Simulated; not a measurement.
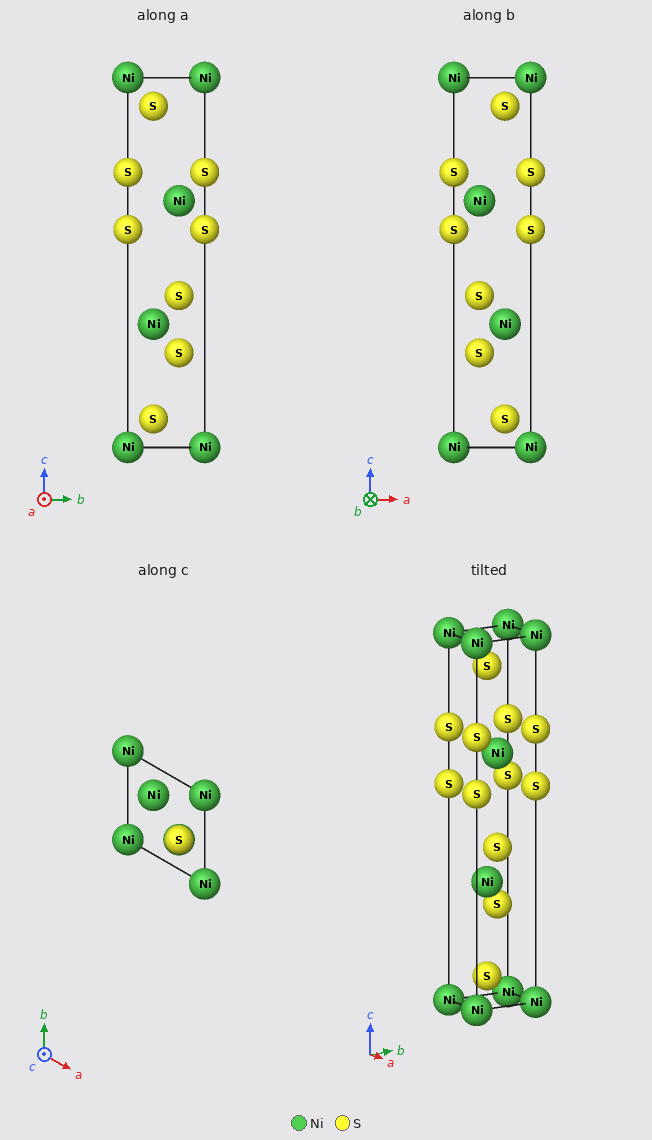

We look at a spheres-only model of the crystal along the a axis, along the b axis, along the c axis and slightly off an axis. Atoms at the boundary of the conventional unit cell (the box) are drawn once for each face, edge or corner they touch.

Lattice parameters: a = 3.436 Å, b = 3.436 Å, c = 14.344 Å, α = 90.00°, β = 90.00°, γ = 120.00°. Put a along x and b in the xy plane.

Q: Give the atomic positions as a POSCAR file, with free fractional coordinates to two decimals.

A:
```
Ni S
1.0
     3.436    0.000    0.000
    -1.718    2.976    0.000
     0.000    0.000   14.344
Ni S
3 6
Direct
  0.00 0.00 0.00
  0.6667 0.3333 0.33
  0.3333 0.6667 0.67
  0.3333 0.6667 0.26
  0.6667 0.3333 0.08
  0.00 0.00 0.59
  0.3333 0.6667 0.41
  0.6667 0.3333 0.92
  0.00 0.00 0.74
```

Provenance: a structure type filled with these elements by a generator (whether the compound takes this form wasn't checked). The final geometry of a relaxation with DFT, PBE-D4, plane waves, PAW is shown.

Run time: the PBE-D4 relaxation behind this (3 atoms in its input) took 8 s (wall time) on 2 threads of Arm Neoverse V1, with a peak memory of 0.38 GiB. The host was shared, so the time is rough. The program was a development build.
